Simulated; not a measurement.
## Electronic structure of SnO in real space

```
Sn O
1.0
     5.17156    0.00000    0.00000
     0.00000    5.17156    0.00000
     0.00000    0.00000    5.17156
Sn O
4 4
Cartesian
  4.9708 2.7865 2.3850
  2.7865 2.3850 4.9708
  2.3850 4.9708 2.7865
  0.2008 0.2008 0.2008
  0.9634 1.6224 3.5491
  1.6224 3.5491 0.9634
  3.5491 0.9634 1.6224
  4.2082 4.2082 4.2082
```

Space group P2₁3; a cell that goes back to a database of computed crystals (as listed there, or changed since), not necessarily the ambient phase; started from the FeSi-198 prototype, which need not be the ambient phase.

These are results of DFT, r2SCAN+rVV10, plane waves, PAW, not measurements.

The density is the valence pseudo-density of a PAW calculation; it isn't the true density close to the nuclei.

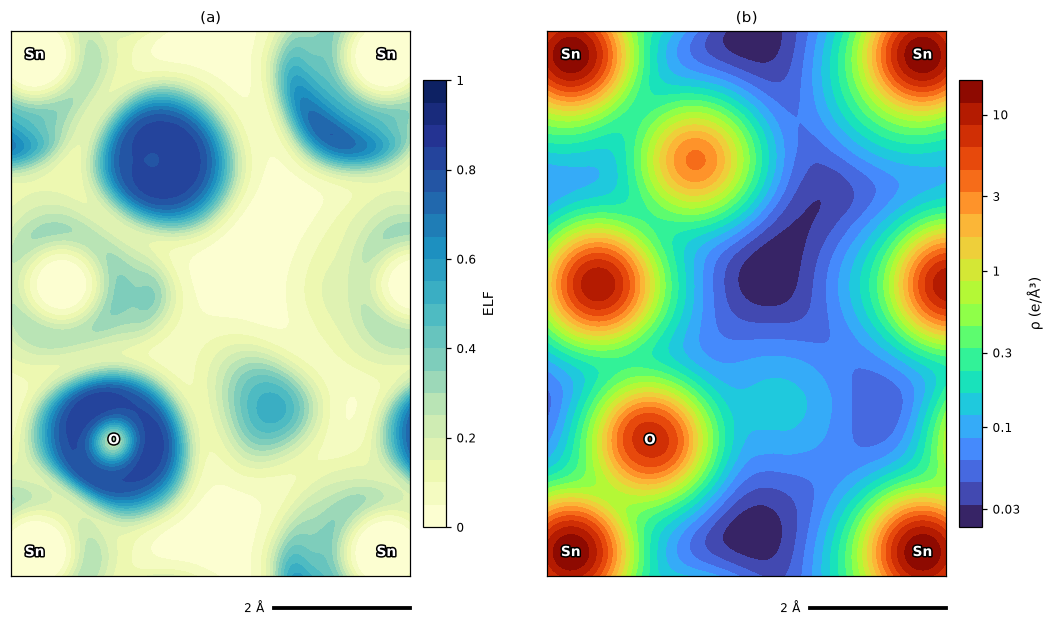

Figure 1. (a) electron localisation function; (b) valence charge density (pseudo) on the (011) plane of the conventional cell.

### What do the fields say about this system?

Atoms in the plane: Sn and O. Atoms just off the plane (Sn, 0.3 Å away and O, 0.5 Å away) can leave unmarked features too. Sn–O (2.02 Å): ρ at the midpoint is about 0.73 e/Å³; the ELF peaks at about 0.80 in the valence shell of O, 0.6 Å from its nucleus, and is about 0.25 at the midpoint (no shared electron pair shows on this line). Between the atoms the lowest density in this plane is 0.02 e/Å³.

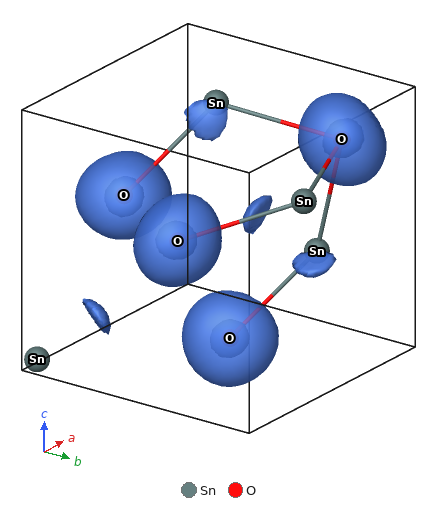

Figure 2. Isosurface of the electron localisation function at 0.7 (blue), seen at an oblique angle. Core shells and regions of very low density are left out. Sticks mark near contacts.

### Describe the localisation domains.

At this value the surface marks out four lobes on Sn, pointing away from the bonds (lone pairs) and four regions wrapped around O (the valence shell of each), counted in one cell of 8 atoms. Regions shared between cells count once.

### Metal or insulator at this level of theory?

It is gapped, with a Kohn–Sham gap of 2.0 eV on the k-point mesh, an upper bound to the gap of this method.

Cost: the r2SCAN+rVV10 single point behind this (8 atoms in its input) needed 19 s of wall time on 2 threads of AMD EPYC 7R13 (Zen 3), with a peak memory of 1 GiB. The command was `dft run input.yaml --threads 2 --pin off --max-ram 20275MiB --backend cpu --events-out ev --progress --plain --runs-dir out`. The host was shared, and the program was a development build.
